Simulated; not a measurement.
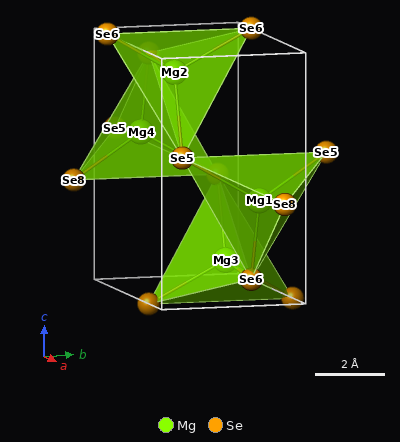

The structure (polyhedral view of the cell of the calculation, seen slightly off an axis; polyhedra are completed across the faces of the cell; atoms are numbered from 1 in the order of the input).

**Two runs on MgSe**

System: MgSe (Pnma, 8 atoms in the cell).
Method of run 1: DFT PBE, scalar-relativistic, plane waves, PAW, no spin polarisation.

The structure was made by a generator, so it may or may not be a known phase. Text and figures count atoms from 1; the logs count them from 0 in places.

**The input, run 1**
```yaml
crystal:
  lattice:
    - [6.8913306, 0.0, 0.0]
    - [0.0, 4.4022418, 0.0]
    - [0.0, 0.0, 7.4273396]
  atoms:
    - { symbol: Mg, position: [0.84488, 0.75, 0.398736] }
    - { symbol: Mg, position: [0.65512, 0.25, 0.898736] }
    - { symbol: Mg, position: [0.34488, 0.75, 0.101264] }
    - { symbol: Mg, position: [0.15512, 0.25, 0.601264] }
    - { symbol: Se, position: [0.772424, 0.25, 0.570853] }
    - { symbol: Se, position: [0.727576, 0.75, 0.070853] }
    - { symbol: Se, position: [0.272424, 0.25, 0.929147] }
    - { symbol: Se, position: [0.227576, 0.75, 0.429147] }
basis:
  ecutwfc: 420
kpoints:
  mp_grid: { grid: [4, 6, 4] }
  band_path:
    path:
      - [[0.0, 0.0, 0.0], [0.5, 0.0, 0.0], [0.5, 0.5, 0.0], [0.0, 0.5, 0.0], [0.0, 0.0, 0.0], [0.0, 0.0, 0.5], [0.5, 0.0, 0.5], [0.5, 0.5, 0.5], [0.0, 0.5, 0.5], [0.0, 0.0, 0.5]]
      - [[0.5, 0.0, 0.0], [0.5, 0.0, 0.5]]
      - [[0.0, 0.5, 0.0], [0.0, 0.5, 0.5]]
      - [[0.5, 0.5, 0.0], [0.5, 0.5, 0.5]]
    npoints: 14
hamiltonian:
  xc: pbe
scf:
  occupations: { method: gaussian, width: 0.02 }
  n_extra_bands: 20
output:
  forces: true
  stress: true
  eigenvalues: true
  populations: true
  dos: { projected: true, de: 0.02, nscf_kmesh: { grid: [6, 9, 6] } }
  bader: true
  write_density: true
  write_potential: true
  elf: true
  volumetric_format: npy
```

Launched with:
```bash
dft run input.yaml --threads 4 --pin off --max-ram 8192MiB --backend cpu --events-out ev --progress --plain --runs-dir out
```

Hardware: 4 threads of Arm Neoverse V2, 24 GiB of memory available, shared host.

**Output, shortened to warnings, some set-up lines, iterations and results (run 1)**
```
Basis set: ecut = 420 eV, 4433 PW (Γ), exchange–correlation on 96×60×100 points (8 copies of the dense FFT grid, shifted against one another)
Symmetry: 8 space group operations
k-points: 36 of 96
Initial density: superposition of atomic densities (neutral atoms: chi_scale 0, normalization atom), corrected by the library's trained network
[...]
SCF iter   1: F=—  HF=-29581.173413 eV  |F-HF|=—  |Δ(HF+E_count)|=         —  Δρ=8.74e-4  dr2=3.27e-3  ethr=1.77e-3  ⟨swp⟩=6.2  Hψ=11036  notcnv=0  defer=215
SCF iter   2: F=—  HF=-29581.172271 eV  |F-HF|=—  |Δ(HF+E_count)|=   1.14e-3  Δρ=4.78e-4  dr2=8.74e-4  ethr=3.14e-6  ⟨swp⟩=2.0  Hψ=4059  notcnv=0  defer=497
SCF iter   3: F=—  HF=-29581.172432 eV  |F-HF|=—  |Δ(HF+E_count)|=   1.61e-4  Δρ=1.71e-4  dr2=9.11e-5  ethr=8.40e-7  ⟨swp⟩=2.0  Hψ=2817  notcnv=0  defer=497
SCF iter   4: F=—  HF=-29581.172427 eV  |F-HF|=—  |Δ(HF+E_count)|=   5.47e-6  Δρ=5.77e-5  dr2=1.04e-5  ethr=8.76e-8  ⟨swp⟩=2.0  Hψ=3800  notcnv=0  defer=497
SCF iter   5: F=—  HF=-29581.172437 eV  |F-HF|=—  |Δ(HF+E_count)|=   1.02e-5  Δρ=2.25e-5  dr2=1.54e-6  ethr=9.96e-9  ⟨swp⟩=2.0  Hψ=3800  notcnv=0  defer=497
SCF iter   6: F=—  HF=-29581.172439 eV  |F-HF|=—  |Δ(HF+E_count)|=   1.52e-6  Δρ=5.88e-6  dr2=1.15e-7  ethr=1.48e-9  ⟨swp⟩=2.0  Hψ=3800  notcnv=0  defer=497
SCF iter   7: F=-29581.172439 eV  HF=-29581.172439 eV  |F-HF|=6.57e-9  |Δ(HF+E_count)|=   1.51e-7  Δρ=1.43e-6  dr2=5.78e-9  ethr=9.62e-11  ⟨swp⟩=15.8  Hψ=18270  notcnv=0
SCF 1 converged in 7 iterations: F = -29581.172439 eV  dr2 = 5.78e-9
NSCF: frozen V_eff on 172 k-points
NSCF: frozen V_eff on 80 k-points
SCF converged after 7 iterations
Free energy (F): -29581.172439 eV
Harris-Foulkes:  -29581.172439 eV  (|F-HF|=6.57e-9)
Internal energy: -29581.172439 eV  (E = F + TS)
E sigma→0 (E₀):  -29581.172439 eV
Fermi energy:    4.947737 eV
--- Per-component energies (eV) ---
  E_band       = -3164.795448
  E_kinetic    = 781.208693
  E_local      = -18428.688962  (includes V_loc(G=0)·N_el)
  E_nonlocal   = -2004.700980
  E_hartree    = 8133.402890
  E_xc         = -535.353729
  E_vxc        = -545.563665  (∫ρ·V_xc dr)
  E_paw        = -8813.602627  (= ΣΔE_a)
  E_vpaw       = 766.142388  (= ΣTr[D̂ρ^β])
  E_aug_tail   = -0.002383  (compensation charges beyond the density's cutoff)
  E_ewald      = -8713.435342
  E_smearing   = -0.000000  (= −TS)
  E_closure    = -0.000000  (closes the sum)
  Σ components = -29581.172439   (vs F -29581.172439, Δ=0.00e0)
--- Forces (eV/Å), atoms counted from 1 ---
  atom   1  Mg    -0.00042290     0.00000000    -0.00138876
  atom   2  Mg     0.00042290     0.00000000    -0.00138876
  atom   3  Mg    -0.00042290     0.00000000     0.00138876
  atom   4  Mg     0.00042290     0.00000000     0.00138876
  atom   5  Se    -0.00176501     0.00000000     0.00086963
  atom   6  Se     0.00176501     0.00000000     0.00086963
  atom   7  Se    -0.00176501     0.00000000    -0.00086963
  atom   8  Se     0.00176501    -0.00000000    -0.00086963
  max |Σ_I F_I| component: 4.34e-19 eV/Å
--- Stress (GPa, compression-positive) ---
       -0.006007       0.000000       0.000000
        0.000000       0.017469       0.000000
        0.000000       0.000000      -0.010248
  P = ⅓ Tr σ = 0.0004 GPa (0.004 kbar)
--- Löwdin populations: 8 sites ---
  site symbol       q [e]
     0     Mg      8.5998
     1     Mg      8.5998
     2     Mg      8.5998
     3     Mg      8.5998
     4     Se     17.2646
     5     Se     17.2646
     6     Se     17.2646
     7     Se     17.2646
  spilling = 0.005214 (of n_electrons = 104.000000)
--- Bader charges: 8 sites ---
  site symbol  charge [e]  shift [e]
     0     Mg      1.6035     0.0010
     1     Mg      1.6035     0.0010
     2     Mg      1.6035     0.0010
     3     Mg      1.6035     0.0010
     4     Se     -1.6035     0.0010
     5     Se     -1.6035     0.0010
     6     Se     -1.6035     0.0010
     7     Se     -1.6035     0.0010
  estimated error of the sums over rays = 3.8e-4 e
```

For run 2 the input was changed thus:
```diff
-  ecutwfc: 420
+  ecutwfc: 500
-  xc: pbe
+  xc: r2scan
```

How does run 2 compare with run 1?

The total energies belong to different methods, so their difference says nothing on which is more stable or more accurate. The gap on the mesh goes from 2.39 to 3.03 eV. The pressure goes from 0.00 to −1.10 GPa. The largest force goes from 0.002 to 0.061 eV/Å. The functional changes from PBE to r2SCAN. The number of SCF iterations is the same. The plane waves at Γ go from 4433 to 5711. On the same kind of shared host run 2 took about 1.5 times as long.

**Output, shortened to warnings, some set-up lines, iterations and results (run 2)**
```
Basis set: ecut = 500 eV, 5711 PW (Γ), exchange–correlation on 216×144×240 points (64 copies of the dense FFT grid, shifted against one another)
Symmetry: 8 space group operations
k-points: 36 of 96
Initial density: superposition of atomic densities (neutral atoms: chi_scale 0, normalization atom), corrected by the library's trained network
[...]
SCF iter   1: F=—  HF=-29629.296788 eV  |F-HF|=—  |Δ(HF+E_count)|=         —  Δρ=5.41e-3  dr2=4.83e-2  dr2_τ=2.61e-2  ethr=1.77e-3  ⟨swp⟩=6.1  Hψ=10136  notcnv=0  defer=219
SCF iter   2: F=—  HF=-29629.383017 eV  |F-HF|=—  |Δ(HF+E_count)|=   8.62e-2  Δρ=2.36e-3  dr2=1.20e-2  dr2_τ=3.03e-4  ethr=4.64e-5  ⟨swp⟩=3.0  Hψ=5227  notcnv=0  defer=526
SCF iter   3: F=—  HF=-29629.383989 eV  |F-HF|=—  |Δ(HF+E_count)|=   9.73e-4  Δρ=6.68e-4  dr2=1.29e-3  dr2_τ=2.79e-5  ethr=1.15e-5  ⟨swp⟩=3.0  Hψ=4132  notcnv=0  defer=526
SCF iter   4: F=—  HF=-29629.384170 eV  |F-HF|=—  |Δ(HF+E_count)|=   1.81e-4  Δρ=1.91e-4  dr2=8.28e-5  dr2_τ=2.85e-6  ethr=1.25e-6  ⟨swp⟩=2.0  Hψ=2757  notcnv=0  defer=526
SCF iter   5: F=—  HF=-29629.384214 eV  |F-HF|=—  |Δ(HF+E_count)|=   4.34e-5  Δρ=4.95e-5  dr2=7.11e-6  dr2_τ=1.41e-7  ethr=7.96e-8  ⟨swp⟩=2.0  Hψ=3794  notcnv=0  defer=526
SCF iter   6: F=—  HF=-29629.384218 eV  |F-HF|=—  |Δ(HF+E_count)|=   4.01e-6  Δρ=8.52e-6  dr2=2.13e-7  dr2_τ=4.46e-9  ethr=6.83e-9  ⟨swp⟩=3.0  Hψ=3934  notcnv=0  defer=526
SCF iter   7: F=-29629.384218 eV  HF=-29629.384218 eV  |F-HF|=7.69e-9  |Δ(HF+E_count)|=   1.99e-7  Δρ=1.61e-6  dr2=1.06e-8  dr2_τ=1.36e-10  ethr=9.62e-11  ⟨swp⟩=16.2  …
SCF 1 converged in 7 iterations: F = -29629.384218 eV  dr2 = 1.06e-8
NSCF: frozen V_eff on 172 k-points
NSCF: frozen V_eff on 80 k-points
SCF converged after 7 iterations
Free energy (F): -29629.384218 eV
Harris-Foulkes:  -29629.384218 eV  (|F-HF|=7.69e-9)
Internal energy: -29629.384218 eV  (E = F + TS)
E sigma→0 (E₀):  -29629.384218 eV
Fermi energy:    4.971244 eV
--- Per-component energies (eV) ---
  E_band       = -3276.927004
  E_kinetic    = 780.360398
  E_local      = -18438.329546  (includes V_loc(G=0)·N_el)
  E_nonlocal   = -2001.992360
  E_hartree    = 8140.294390
  E_xc         = -504.790483
  E_vxc        = -584.625071  (∫ρ·V_xc dr)
  E_paw        = -8884.326530  (= ΣΔE_a)
  E_vpaw       = 655.625568  (= ΣTr[D̂ρ^β])
  E_aug_tail   = -0.000832  (compensation charges beyond the density's cutoff)
  E_vtau       = 31.444437  (kinetic-family band-sum trace: ∫τ·v_τ [+ j·A + Jᵃ·Aᵃ] dr)
  E_ewald      = -8713.435342
  E_core_change = -7.163914  (= ΣΔE_core)
  E_smearing   = -0.000000  (= −TS)
  E_closure    = -0.000000  (closes the sum)
  Σ components = -29629.384218   (vs F -29629.384218, Δ=0.00e0)
--- Forces (eV/Å), atoms counted from 1 ---
  atom   1  Mg    -0.00796644     0.00000000    -0.00357791
  atom   2  Mg     0.00796644     0.00000000    -0.00357791
  atom   3  Mg    -0.00796644     0.00000000     0.00357791
  atom   4  Mg     0.00796644     0.00000000     0.00357791
  atom   5  Se     0.06066495     0.00000000     0.00972334
  atom   6  Se    -0.06066495     0.00000000     0.00972334
  atom   7  Se     0.06066495     0.00000000    -0.00972334
  atom   8  Se    -0.06066495     0.00000000    -0.00972334
  max |Σ_I F_I| component: 6.94e-18 eV/Å
--- Stress (GPa, compression-positive) ---
       -0.959186       0.000000       0.000000
        0.000000      -1.152439       0.000000
        0.000000       0.000000      -1.192286
  P = ⅓ Tr σ = -1.1013 GPa (-11.013 kbar)
--- Löwdin populations: 8 sites ---
  site symbol       q [e]
     0     Mg      8.5628
     1     Mg      8.5628
     2     Mg      8.5628
     3     Mg      8.5628
     4     Se     17.3101
     5     Se     17.3101
     6     Se     17.3101
     7     Se     17.3101
  spilling = 0.004887 (of n_electrons = 104.000000)
--- Bader charges: 8 sites ---
  site symbol  charge [e]  shift [e]
     0     Mg      1.6575     0.0012
     1     Mg      1.6575     0.0012
     2     Mg      1.6575     0.0012
     3     Mg      1.6575     0.0012
     4     Se     -1.6575     0.0012
     5     Se     -1.6575     0.0012
     6     Se     -1.6575     0.0012
     7     Se     -1.6575     0.0012
  estimated error of the sums over rays = 3.5e-4 e
```

**The two runs side by side**

```tsv
quantity	run 1	run 2
outcome	converged	converged
free energy per atom (eV)	−3697.6466	−3703.6730
gap on the mesh (eV)	2.39	3.03
pressure (GPa)	0.00	−1.10
largest force (eV/Å)	0.002	0.061
SCF iterations	7	7
irreducible k-points	36	36
plane waves at Γ	4433	5711
wall time (shared host)	58 s	87 s
```
